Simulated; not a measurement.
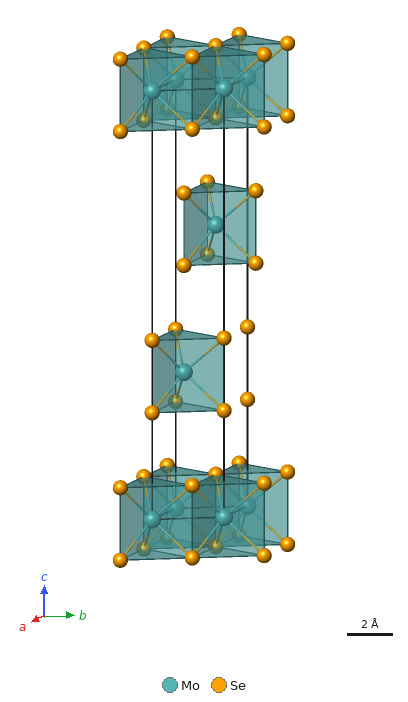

Figure 1. The structure (polyhedral view of the cell 3 times as large as that of the calculation, set on its symmetry axes, seen slightly off an axis; polyhedra are completed across the faces of the cell). An atom can appear more than once, as a periodic image.

**MoSe2: GW calculation (part 1 of 3)**

MoSe2 (R3m, 3 atoms in the cell), computed with G0W0 on r2SCAN, plane waves, PAW, no spin polarisation.

The structure was built on a prototype by a generator. The geometry comes from this level: r2scan-rvv10. It belongs to a series of runs on one base structure; here: k mesh.

### Input
```yaml
crystal:
  lattice:
    - [1.6541560057, 0.9550274152, 6.5331238436]
    - [-1.6541560057, 0.9550274152, 6.5331238436]
    - [0.0, -1.9100548303, 6.5331238436]
  atoms:
    - { symbol: Mo, position: [-2.18108e-05, -2.18108e-05, -2.18108e-05] }
    - { symbol: Se, position: [0.4178292496, 0.4178292496, 0.4178292496] }
    - { symbol: Se, position: [0.2488592279, 0.2488592279, 0.2488592279] }
kpoints:
  mp_grid: { grid: [8, 8, 8] }
hamiltonian:
  xc: r2scan
scf:
  occupations: { method: fixed }
gw:
  n_empty_bands: 100
  ecut_chi: 80
  qp_bands: [v2, c2]
  qp_kpoints: band_edges
  screening: { model: contour_deformation }
```

Run on 1 × NVIDIA H100 80GB HBM3, 2 threads of AMD EPYC (Zen 3), 1656 GiB of memory available, shared host.

### Log
```
Engine: dft, x86_64-unknown-linux-gnu
Pseudopotentials: kind: paw
Pseudopotential: Mo, paw, valence charge 14, recommended cutoff 500 eV (meta_gga), Mo.paw
Pseudopotential: Se, paw, valence charge 16, recommended cutoff 500 eV (meta_gga), Se.paw
Functional definition: r2SCAN
  parameter k0 = 0.174
  parameter k1 = 0.065
  parameter a1 = 4.9479
  exchange = r2scan_x(k0 = k0, k1 = k1, a1 = a1)
  correlation = r2scan_c
Crystal: 3 atoms, lattice volume = 61.925 Å³
Basis set: ecut = 500 eV, 1535 PW (Γ), exchange–correlation on 200×200×200 points (64 copies of the dense FFT grid, shifted against one another)
Bands: 28, of which v1, the nominal top of the filled ones, is band 23 counted from 1 (22 counted from 0)
Symmetry: 6 space group operations
Space group: R3m (ITA 160), of the structure as read, at distance tolerance 4.0e-5 Å
k-points: 65 of 512 (time reversal used)
Non-local potential: Mo, projectors of the file, l = 0: 3, l = 1: 2, l = 2: 2, l = 3: 1
Non-local potential: Se, projectors of the file, l = 0: 2, l = 1: 2, l = 2: 3, l = 3: 1
PAW form: soft (Blöchl's): semilocal exchange-correlation on the pseudo side does not see the compensation charge
PAW frozen core: Mo, regenerated for the run's functional (the file was generated under x = pbe(κ = 0.804, μ = 0.2195149727645171), c = pbe(β = 0.06672455060314922))
PAW frozen core: Se, regenerated for the run's functional (the file was generated under x = pbe(κ = 0.804, μ = 0.2195149727645171), c = pbe(β = 0.06672455060314922))
PAW one-centre angular grid: Mo, 590 points (default); XC on 160 Gauss nodes
PAW one-centre angular grid: Se, 590 points (default); XC on 160 Gauss nodes
Initial density: superposition of atomic densities (neutral atoms: chi_scale 0, normalization atom), corrected by the library's trained network
Initial wavefunctions: pseudopotential atomic-orbital guess
Functional: x = r2scan, c = r2scan; τ floored in thin density (d = 2e-4 eV/Å³)
SCF iter   1: F=—  HF=-15926.066716 eV  |F-HF|=—  |Δ(HF+E_count)|=         —  Δρ=1.27e-2  dr2=2.21e-1  dr2_τ=3.39e-2  ethr=1.77e-3  ⟨swp⟩=4.6  Hψ=6435  notcnv=0  defer=162
preconditioner: auto → Resta (q_TF=auto, 2.596 Å⁻¹)  ε∞=5.8  [insulator: Δε(μ)=1.112 eV  Ē_g=9.107 eV  n_scr=22 (ndim 8)  ℏωp=20.0 eV  f_vac=0.057  ε∞_Penn≈5.8]
SCF iter   2: F=—  HF=-15926.081773 eV  |F-HF|=—  |Δ(HF+E_count)|=   1.51e-2  Δρ=5.64e-3  dr2=2.55e-2  dr2_τ=1.17e-2  ethr=4.81e-4  ⟨swp⟩=2.6  Hψ=3076  notcnv=0  defer=182
SCF iter   3: F=—  HF=-15926.081353 eV  |F-HF|=—  |Δ(HF+E_count)|=   4.20e-4  Δρ=2.97e-3  dr2=2.12e-3  dr2_τ=1.40e-4  ethr=5.55e-5  ⟨swp⟩=2.1  Hψ=2218  notcnv=0  defer=195
SCF iter   4: F=—  HF=-15926.083725 eV  |F-HF|=—  |Δ(HF+E_count)|=   2.37e-3  Δρ=2.88e-4  dr2=7.39e-5  dr2_τ=8.59e-6  ethr=4.61e-6  ⟨swp⟩=2.6  Hψ=2718  notcnv=0  defer=195
SCF iter   5: F=—  HF=-15926.083713 eV  |F-HF|=—  |Δ(HF+E_count)|=   1.15e-5  Δρ=8.37e-5  dr2=4.50e-6  dr2_τ=1.86e-7  ethr=1.61e-7  ⟨swp⟩=2.0  Hψ=3250  notcnv=0  defer=186
SCF iter   6: F=—  HF=-15926.083713 eV  |F-HF|=—  |Δ(HF+E_count)|=   1.94e-7  Δρ=3.65e-5  dr2=1.05e-6  dr2_τ=4.84e-8  ethr=9.78e-9  ⟨swp⟩=2.0  Hψ=3185  notcnv=0  defer=186
SCF iter   7: F=-15926.083714 eV  HF=-15926.083714 eV  |F-HF|=2.67e-8  |Δ(HF+E_count)|=   5.94e-7  Δρ=8.48e-6  dr2=5.34e-8  dr2_τ=2.02e-9  ethr=2.17e-10  ⟨swp⟩=7.3  Hψ=6542  notcnv=0
SCF 1 converged in 7 iterations: F = -15926.083714 eV  dr2 = 5.34e-8
  greatest PAW one-centre occupation: 1.000 electrons in one spin orbital (limit 2), on the Se atom at site 1 (counted from 0), in its partial waves of l = 2
NSCF: frozen V_eff on 65 k-points, pencils in batches of 32, up to order 112
the band table was solved once the SCF had ended and its energy, with any forces and stress, was formed, with the checks that follow a solve (8208 applications of the Hamiltonian). They found nothing against the state; the energy, forces and stress were not computed again (output.eigenvalues in the input reference)
NSCF: frozen V_eff on 65 k-points
G₀W₀ screening: q 1/65
G₀W₀ screening: q 1/65 (q-point 7)
G₀W₀ screening: q 3/65 (q-point 8)
G₀W₀ screening: q 3/65 (q-point 9)
G₀W₀ screening: q 5/65 (q-point 10)
G₀W₀ screening: q 5/65 (q-point 11)
G₀W₀ screening: q 7/65 (q-point 14)
G₀W₀ screening: q 7/65 (q-point 15)
G₀W₀ screening: q 9/65 (q-point 16)
G₀W₀ screening: q 9/65 (q-point 19)
G₀W₀ screening: q 11/65 (q-point 30)
G₀W₀ screening: q 11/65 (q-point 31)
G₀W₀ screening: q 13/65 (q-point 32)
G₀W₀ screening: q 13/65 (q-point 33)
G₀W₀ screening: q 15/65 (q-point 34)
G₀W₀ screening: q 15/65 (q-point 36)
G₀W₀ screening: q 17/65 (q-point 37)
G₀W₀ screening: q 17/65 (q-point 38)
G₀W₀ screening: q 19/65 (q-point 39)
G₀W₀ screening: q 19/65 (q-point 41)
G₀W₀ screening: q 21/65 (q-point 42)
G₀W₀ screening: q 21/65 (q-point 45)
G₀W₀ screening: q 23/65 (q-point 53)
G₀W₀ screening: q 23/65 (q-point 54)
G₀W₀ screening: q 25/65 (q-point 55)
G₀W₀ screening: q 25/65 (q-point 57)
G₀W₀ screening: q 27/65 (q-point 2)
G₀W₀ screening: q 27/65 (q-point 3)
G₀W₀ screening: q 29/65 (q-point 4)
G₀W₀ screening: q 29/65 (q-point 6)
G₀W₀ screening: q 31/65 (q-point 12)
G₀W₀ screening: q 31/65 (q-point 13)
G₀W₀ screening: q 33/65 (q-point 17)
G₀W₀ screening: q 33/65 (q-point 18)
G₀W₀ screening: q 35/65 (q-point 20)
G₀W₀ screening: q 35/65 (q-point 23)
G₀W₀ screening: q 37/65 (q-point 24)
G₀W₀ screening: q 37/65 (q-point 25)
G₀W₀ screening: q 39/65 (q-point 26)
G₀W₀ screening: q 39/65 (q-point 27)
G₀W₀ screening: q 41/65 (q-point 28)
G₀W₀ screening: q 41/65 (q-point 29)
G₀W₀ screening: q 43/65 (q-point 35)
G₀W₀ screening: q 43/65 (q-point 40)
G₀W₀ screening: q 45/65 (q-point 43)
G₀W₀ screening: q 45/65 (q-point 44)
G₀W₀ screening: q 47/65 (q-point 46)
G₀W₀ screening: q 47/65 (q-point 48)
G₀W₀ screening: q 49/65
G₀W₀ screening: q 49/65 (q-point 50)
G₀W₀ screening: q 51/65
G₀W₀ screening: q 51/65 (q-point 52)
G₀W₀ screening: q 53/65 (q-point 56)
G₀W₀ screening: q 53/65 (q-point 58)
G₀W₀ screening: q 55/65 (q-point 59)
G₀W₀ screening: q 55/65 (q-point 61)
G₀W₀ screening: q 57/65 (q-point 62)
G₀W₀ screening: q 57/65 (q-point 63)
G₀W₀ screening: q 59/65 (q-point 64)
G₀W₀ screening: q 59/65 (q-point 5)
G₀W₀ screening: q 61/65 (q-point 21)
G₀W₀ screening: q 61/65 (q-point 22)
G₀W₀ screening: q 63/65 (q-point 47)
G₀W₀ screening: q 63/65 (q-point 60)
G₀W₀ screening: q 65/65
G₀W₀ self-energy: k 1/50
G₀W₀ self-energy: k 2/50
G₀W₀ self-energy: k 3/50
G₀W₀ self-energy: k 4/50
G₀W₀ self-energy: k 5/50
G₀W₀ self-energy: k 6/50
G₀W₀ self-energy: k 7/50
G₀W₀ self-energy: k 8/50
G₀W₀ self-energy: k 9/50
G₀W₀ self-energy: k 10/50
G₀W₀ self-energy: k 11/50
G₀W₀ self-energy: k 12/50
G₀W₀ self-energy: k 13/50
G₀W₀ self-energy: k 14/50
G₀W₀ self-energy: k 15/50
G₀W₀ self-energy: k 16/50
G₀W₀ self-energy: k 17/50
G₀W₀ self-energy: k 18/50
G₀W₀ self-energy: k 19/50
G₀W₀ self-energy: k 20/50
G₀W₀ self-energy: k 21/50
G₀W₀ self-energy: k 22/50
G₀W₀ self-energy: k 23/50
G₀W₀ self-energy: k 24/50
G₀W₀ self-energy: k 25/50
G₀W₀ self-energy: k 26/50
G₀W₀ self-energy: k 27/50
G₀W₀ self-energy: k 28/50
G₀W₀ self-energy: k 29/50
G₀W₀ self-energy: k 30/50
G₀W₀ self-energy: k 31/50
G₀W₀ self-energy: k 32/50
G₀W₀ self-energy: k 33/50
G₀W₀ self-energy: k 34/50
G₀W₀ self-energy: k 35/50
G₀W₀ self-energy: k 36/50
G₀W₀ self-energy: k 37/50
G₀W₀ self-energy: k 38/50
G₀W₀ self-energy: k 39/50
G₀W₀ self-energy: k 40/50
G₀W₀ self-energy: k 41/50
G₀W₀ self-energy: k 42/50
G₀W₀ self-energy: k 43/50
G₀W₀ self-energy: k 44/50
G₀W₀ self-energy: k 45/50
G₀W₀ self-energy: k 46/50
G₀W₀ self-energy: k 47/50
G₀W₀ self-energy: k 48/50
G₀W₀ self-energy: k 49/50
G₀W₀ self-energy: k 50/50
NSCF: frozen V_eff on 1 k-points
NSCF: frozen V_eff on 1 k-points
NSCF: frozen V_eff on 1 k-points
SCF converged after 7 iterations
Free energy (F): -15926.083714 eV
Harris-Foulkes:  -15926.083714 eV  (|F-HF|=2.67e-8)
Internal energy: -15926.083714 eV  (E = F + TS)
E sigma→0 (E₀):  -15926.083714 eV
Fermi energy:    11.901045 eV
--- Per-component energies (eV) ---
  E_band       = -871.999289
  E_kinetic    = 678.981379
  E_local      = -6059.685699  (includes V_loc(G=0)·N_el)
  E_nonlocal   = -1047.489475
  E_hartree    = 2864.447763
  E_xc         = -375.988225
  E_vxc        = -468.763041  (∫ρ·V_xc dr)
  E_paw        = -7067.508046  (= ΣΔE_a)
  E_vpaw       = 268.824086  (= ΣTr[D̂ρ^β])
  E_aug_tail   = -0.000407  (compensation charges beyond the density's cutoff)
  E_vtau       = 27.236261  (kinetic-family band-sum trace: ∫τ·v_τ [+ j·A + Jᵃ·Aᵃ] dr)
  E_ewald      = -4915.090261
  E_core_change = -3.750744  (= ΣΔE_core)
  E_smearing   = -0.000000  (= −TS)
  E_closure    = -0.000000  (closes the sum)
  Σ components = -15926.083714   (vs F -15926.083714, Δ=0.00e0)
--- Band table (eV; the first three rows and the last of 65) ---
  k-point 0: bands = ["-51.3123", "-36.7485", "-36.7485", "-36.7470", "-36.7470", "-36.7111", "-36.7111", "-36.7081", "-36.7081", "-36.6954", "-36.6909", "-24.7210", "-24.5491", "-24.5491", "-3.5074", "-2.0946", "5.2710", "9.1704", "9.1704", "10.1785", "10.1785", "10.8539", "10.9217", "14.4154", "14.4154", "14.7953", "14.7953", "17.6624"]
  k-point 1: bands = ["-51.3087", "-36.7485", "-36.7478", "-36.7470", "-36.7463", "-36.7113", "-36.7112", "-36.7084", "-36.7082", "-36.6951", "-36.6906", "-24.7119", "-24.5894", "-24.5582", "-3.2838", "-1.9943", "5.5460", "8.6495", "9.3836", "9.3884", "9.8347", "10.8233", "11.1483", "13.9421", "14.2131", "14.4890", "14.7219", "18.6634"]
  k-point 2: bands = ["-51.3001", "-36.7484", "-36.7469", "-36.7462", "-36.7447", "-36.7118", "-36.7115", "-36.7089", "-36.7084", "-36.6943", "-36.6898", "-24.6901", "-24.6855", "-24.5801", "-2.6838", "-1.7280", "6.1341", "7.5924", "8.1847", "9.1765", "9.9442", "10.4691", "10.6260", "13.2388", "13.9426", "14.7235", "15.1876", "19.3562"]
  k-point 64: bands = ["-51.3123", "-36.7485", "-36.7485", "-36.7470", "-36.7470", "-36.7112", "-36.7112", "-36.7080", "-36.7080", "-36.6953", "-36.6911", "-24.7210", "-24.5491", "-24.5491", "-3.2589", "-2.4748", "6.3219", "8.5241", "9.1530", "9.1530", "10.2082", "10.2082", "11.9010", "14.5294", "14.5294", "14.6499", "14.6499", "18.1316"]
```

The run behind this (3 atoms in its input) needed 7.9 min (wall time) on one NVIDIA H100 GPU, with 2 threads of AMD EPYC 7R13 (Zen 3). The machine was shared, and the program was a development build.
